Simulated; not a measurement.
System: Os (space group Im-3m).

Method: plane-wave DFT, scalar-relativistic PAW made under PBE with cores redone for the functional, no dispersion; the given relaxed cell is scaled uniformly, energy at zero smearing counts from the unscaled cell, pressure at the given Fermi-Dirac smearing is positive in compression. All runs: no spin polarisation.

```tsv
setting	value
smearing width	0.1 eV
k mesh	16×16×16
```

Settings that differ: r2SCAN: wave cutoff 500 eV; PBE: wave cutoff 420 eV; V(given) differs: r2SCAN 14.49 Å³/atom, PBE 14.79 Å³/atom.

Describe the result: the pressure against V/V(given), with one curve for each functional. The cases: r2SCAN; PBE.

The fitted equilibrium volumes, smallest first, are r2SCAN 14.48, PBE 14.77 Å³/atom. The fitted bulk moduli, smallest first, are PBE 352, r2SCAN 381 GPa. For r2SCAN, the pressure falls from 65.68 GPa at V/V(given) 0.88 to −32.65 GPa at 1.12, and changes sign near 1.00. For PBE, the pressure falls from 60.63 GPa at V/V(given) 0.88 to −30.07 GPa at 1.12, and changes sign near 1.00.

r2SCAN:
| V/V(given) | pressure (GPa) |
| --- | --- |
| 0.88 | 65.68 |
| 0.92 | 38.70 |
| 0.96 | 17.23 |
| 1.00 | 0.14 |
| 1.04 | −13.44 |
| 1.08 | −24.18 |
| 1.12 | −32.65 |

PBE:
| V/V(given) | pressure (GPa) |
| --- | --- |
| 0.88 | 60.63 |
| 0.92 | 35.64 |
| 0.96 | 15.80 |
| 1.00 | 0.04 |
| 1.04 | −12.45 |
| 1.08 | −22.32 |
| 1.12 | −30.07 |

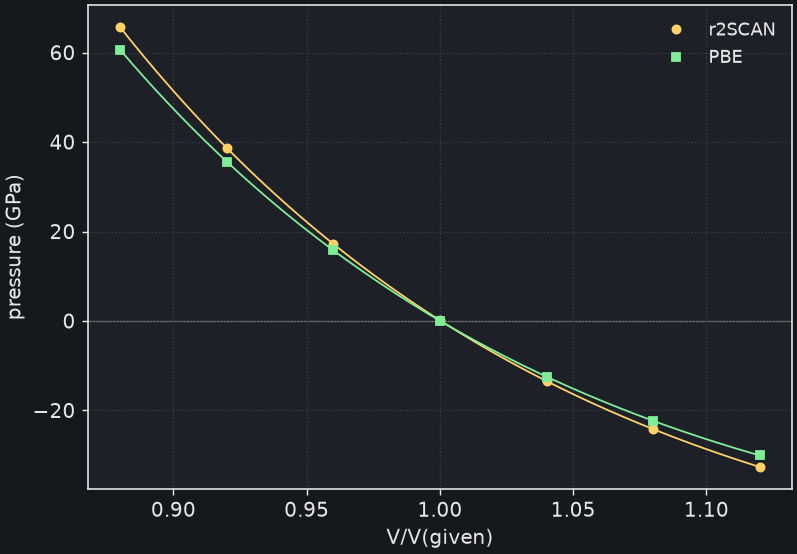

Wall times: PBE equation of state (7 runs), 1.7 to 3.6 s each; r2SCAN equation of state (7 runs), 3.2 to 6.7 s each. They ran on one thread of Intel Xeon Platinum 8259CL (Skylake/Cascade Lake). Launch command: `dft run input.yaml --threads 1 --pin off --max-ram 3584MiB --backend cpu --events-out ev --progress --plain --runs-dir out`. This isn't a like-for-like benchmark. The hosts were shared, so the times are rough. The program was a development build.
